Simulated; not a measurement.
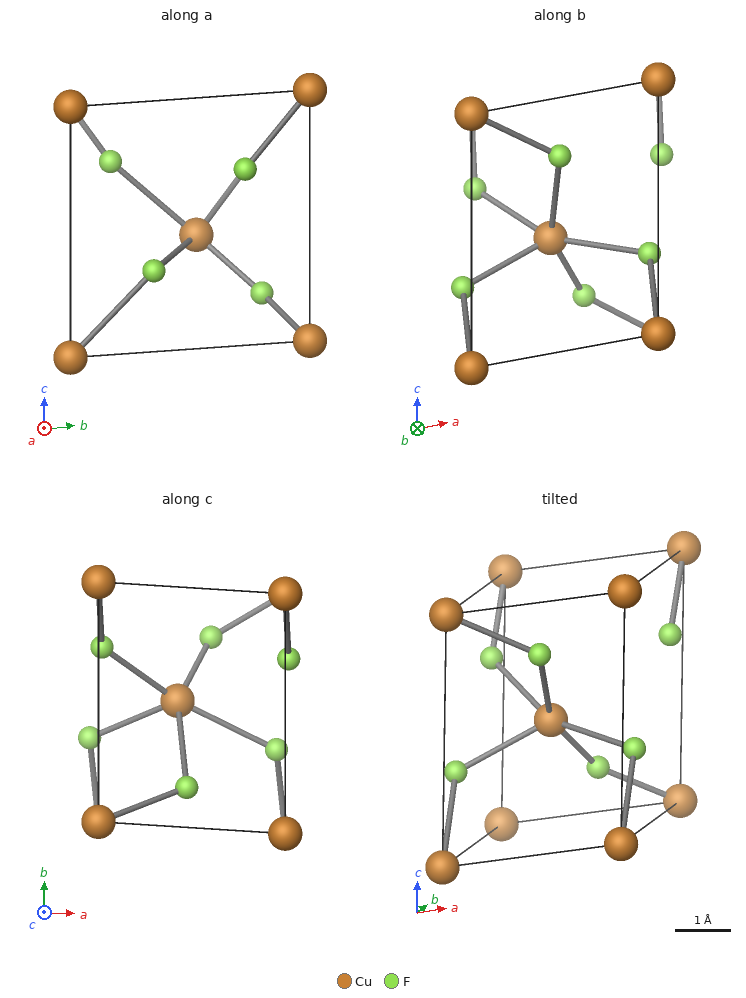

Figure: ball-and-stick view along the a axis, along the b axis, along the c axis and slightly off an axis. The unit cell is drawn as a box.

Lattice parameters: a = 3.499 Å, b = 4.422 Å, c = 4.690 Å, α = 86.57°, β = 79.82°, γ = 92.95°. Put a along x and b in the xy plane.

Question: Convert the drawing into a POSCAR file, with free fractional coordinates to two decimals.

Answer:
```
Cu F
1.0
     3.499    0.000    0.000
    -0.228    4.417    0.000
     0.829    0.324    4.605
Cu F
2 4
Direct
  0.00 0.00 0.00
  0.42 0.53 0.45
  0.95 0.35 0.32
  0.60 0.80 0.20
  0.02 0.73 0.70
  0.47 0.17 0.77
```

What is drawn is a known structure type with the cell strained and the atoms shaken on purpose; it hasn't been relaxed. A calculation with the program used it as input.

At this level of theory the cell isn't at rest (compressed, at 9 GPa and force components up to 4.5 eV/Å), so its distances can differ from those at equilibrium, the more so the softer the solid.

Run time: the run behind this (6 atoms in its input) took 62 s on one thread (processor not recorded). The program was a development build.
